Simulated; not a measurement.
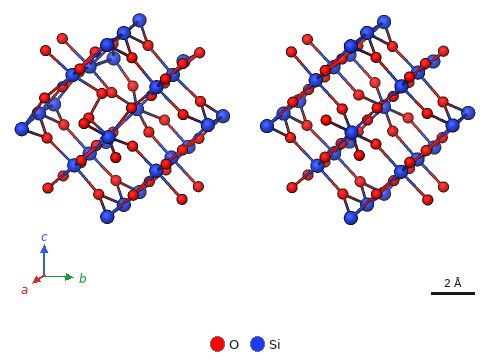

Two geometries of a defect cell of composition O$_{48}$Si$_{24}$, drawn at one scale. One is the start of a relaxation, the other its converged end. Style: ball-and-stick. Shown: the atoms within 5.0 Å of the atom that moves most (axes of the cell of the calculation, reduced to other axes (origin shifted)), slightly off an axis. Lengths and directions refer to the drawn axes.

Computed with DFT, PBEsol, PAW, plane waves. (plane-wave cutoff 420 eV; k-point mesh 1 × 1 × 1; mesh shifted by (0.25, 0.25, 0.25); no spin polarisation; atoms relaxed in a fixed cell; force threshold 0.03 eV/Å; at most 80 steps)

Q: Which geometry has the lower energy?

A: The left one is the relaxed one. Over 26 accepted moves (29 points after the start) the energy falls by 16.564 eV per cell of the calculation. Largest force component: 15 eV/Å at the start, 0.022 eV/Å at the end. The line search rejected the trial steps at points 21, 25 of the run, counted from 0. 1 step only repeated the SCF at the same geometry. The atom that moves furthest is an O atom (1.90 Å roughly along [1 −1 2]). Largest moves by element: O 1.90 Å, Si 1.28 Å. The lattice vectors keep their values. Among the contacts that change: O–O 1.787 → 3.681 Å, O–Si 3.320 → 1.650 Å, O–O 1.791 → 3.006 Å, O–O 1.796 → 2.924 Å. New near contacts form: O–O (1.80 → 1.40 Å), O–Si (3.32 → 1.65 Å). Among the angles between lasting bonds that change: O–Si–O 83.0° → 105.1°, Si–O–Si 128.8° → 150.5°, O–Si–O 176.6° → 155.7°.

Limits of the set-up: the periodic images lie only 8.0 Å apart, so the values are limited by the cell's size.

Time and hardware: a run of the PBEsol relaxation behind this (72 atoms in its input) took 90 s (wall time) on 8 threads of Intel Xeon 6975P-C. Command: `dft run in.yaml --threads 8 --pin off --max-ram 13300MiB --runs-dir r --events-out ev --progress --plain`. The host was shared with other jobs. The program was a development build.
